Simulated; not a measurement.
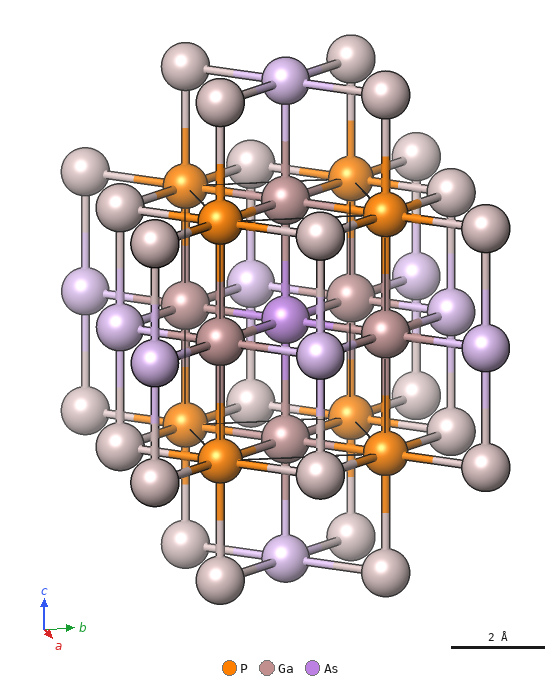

An orthographic ball-and-stick view of the structure, slightly off an axis. Atoms at the boundary of the conventional unit cell (the box) are drawn once for each face, edge or corner they touch. Outside the box, the atoms bonded to those within are drawn, in fainter colours.

Ga$_{2}$AsP, space group P4/mmm (No. 123), a = 3.671 Å, b = 3.671 Å, c = 5.312 Å, α = 90.00°, β = 90.00°, γ = 90.00°. The model was built from a structure type filled with these elements by a generator (whether the compound takes this form wasn't checked). Earlier steps of the study may have refined or changed the cell and positions. It went into a calculation with the program.

This one geometry was computed with an electronic-structure code (DFT, plane waves, PAW) at three levels of theory: PBE with spin-orbit coupling, r2SCAN and PBE. It was relaxed beforehand with r2SCAN.

### Which level gives the highest pressure at this volume, and what does that say about its equilibrium volume?

Highest: PBE with spin-orbit coupling (2.3 GPa) and PBE (2.3 GPa), which points to the largest equilibrium volume. Lowest, with the smallest volume: r2SCAN (-0.3 GPa). Levels within 0.5 GPa of each other can't be told apart.

### How does the band gap change with the level of theory?

All levels give a metal.

### Collect the results in a table.

| level | cutoff (eV) | k-mesh of the run's cell | gap (eV) | pressure (GPa) |
| --- | --- | --- | --- | --- |
| PBE with spin-orbit coupling | 420 | 8×8×6 | metal | 2.3 |
| r2SCAN | 500 | 8×8×6 | metal | -0.3 |
| PBE | 420 | 8×8×6 | metal | 2.3 |

Gaps are taken on the k-mesh, the band path or extra points of each run.

Time and hardware: 3 timed runs behind this (inputs of 4 atoms) took 5.2 to 29 s of wall time each, on 2 threads (processor not recorded). Among them: PBE band structure, 5.2 s; r2SCAN single point, 9.3 s. The times give a sense of scale, and aren't a controlled comparison. The program was a development build.
